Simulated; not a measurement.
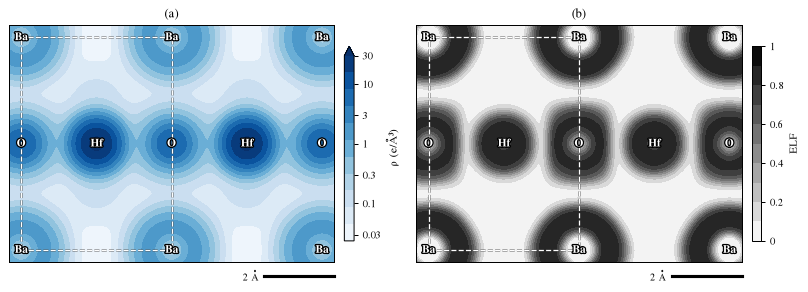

Figure 1: BaHfO$_{3}$. (a) valence electron density; (b) electron localisation function on the (101) plane of the conventional cell.

Space group Pm-3m; a generated structure, not necessarily the stable one; changed on purpose from its base cell (volume × 1.06); computed pressure about −8 GPa in this cell.

Method: DFT PBE, scalar-relativistic, plane waves, PAW.

The density is the valence pseudo-density of a PAW calculation; it isn't the true density close to the nuclei.

Question: What does the map show?

Answer:
- The section cuts through Ba, Hf and O sites.
- Hf–O (2.14 Å): the density is about 0.65 e/Å³ at the midpoint; the ELF peaks at about 0.85 in the valence shell of O, 0.6 Å from its nucleus, and drops to about 0.15 between the two atoms; no shared electron pair shows on this line.
- Ba–O (3.03 Å): ρ is about 0.13 e/Å³ halfway; the ELF is about 0.10 at the midpoint (a closed-shell, largely ionic contact).
- Between the atoms the lowest density in this plane is 0.02 e/Å³.
- The features right at Ba and Hf lie inside the PAW spheres, where the map follows smoothed inner orbitals and isn't to be read closely.

The PBE single point behind this (5 atoms in its input) needed 5 s of wall time on one thread of Intel Xeon Platinum 8259CL (Skylake/Cascade Lake), with a peak memory of 0.44 GiB. Command: `dft run input.yaml --threads 1 --pin off --max-ram 2560MiB --backend cpu --events-out ev --progress --plain --runs-dir out`. The host was shared, so the time is rough. The program was a development build.
